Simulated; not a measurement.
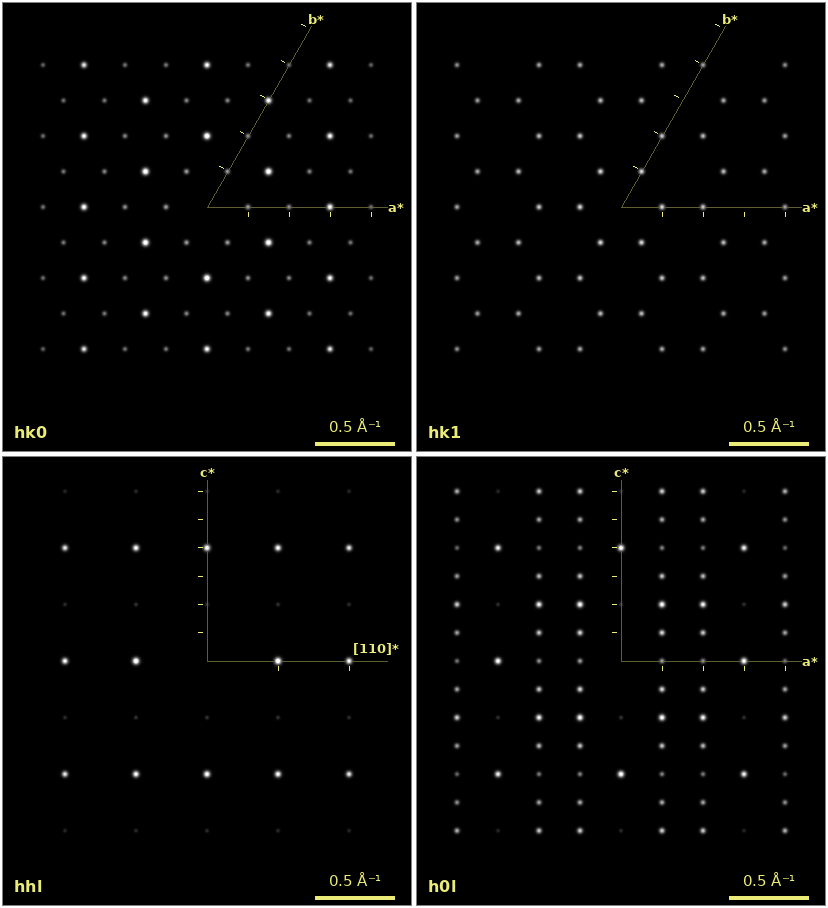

Simulated precession-type sections (X-rays; kinematic intensities, B = 0.5 Å²). The ticks mark integer indices of the conventional cell.

What cell do the layers give?

Answer. a* = 0.261, b* = 0.261, c* = 0.180 Å⁻¹, γ* = 60°; the cell is hexagonal with a = 4.43 Å, c = 5.56 Å (hexagonal axes).

Which reflection conditions do the layers show?

Answer. Reflections are present only under these conditions. hkl: no condition; hk0: no condition; h0l: no condition; hhl: l = 2n; 00l: l = 2n. The lattice is primitive (P). Further gaps, such as 3 0 1, 0 3 1, 3 0 3, come from atoms on special positions, not from the group's general conditions.

Which space groups fit?

Answer. The intensities have Laue symmetry 6/mmm (the hk0 layer shows 6mm, hk1 shows 6mm). With these conditions the candidates are P6_3mc (No. 186), P-62c (No. 190), P6_3/mmc (No. 194). Diffraction geometry alone does not choose among them; the structure has P6_3/mmc. The compound is BiPt. Structure: the geometry relaxed with the program, DFT PBE, scalar-relativistic, plane waves, PAW; the starting structure was generated, so it need not be a known form of this composition.

Time and hardware: the PBE cell relaxation behind this (4 atoms in its input) took 3.3 min on one thread of Intel Xeon Platinum 8375C (Ice Lake), with a peak memory of 0.55 GiB. Launch command: `dft run input.yaml --threads 1 --pin off --max-ram 2560MiB --backend cpu --events-out ev --progress --plain --runs-dir out`. The host was shared, so the time is rough. The program was a development build.
